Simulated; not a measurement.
```
CELL_PARAMETERS angstrom
1.87323 0.00000 0.00000
0.00000 1.87323 0.00000
0.00000 0.00000 1.61405
ATOMIC_POSITIONS crystal
C 0.50000 0.50000 0.50000
```

Space group P4/mmm; a structure generated by program, which may or may not match a known phase.

Computed with DFT PBE, scalar-relativistic, plane waves, PAW.

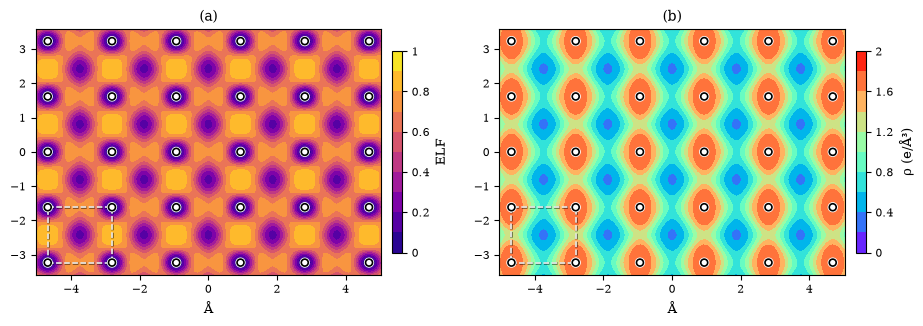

C. (a) ELF; (b) valence electron density on the (010) plane of the conventional cell. Circles mark the nuclei in the plane (C).

The density is the valence pseudo-density of a PAW calculation; it isn't the true density close to the nuclei.

Q: Interpret the plot.

A:
- The section cuts through C sites.
- C–C (1.61 Å): ρ is about 1.3 e/Å³ halfway; the ELF peaks at about 0.90 between the atoms.
- Between the atoms the lowest density in this plane is 0.36 e/Å³.

The PBE single point behind this took 52 s of wall time on one thread of Intel Xeon at 2.5 GHz (Skylake/Cascade Lake), with a peak memory of 0.45 GiB. The host was shared with other jobs. The program was a development build.
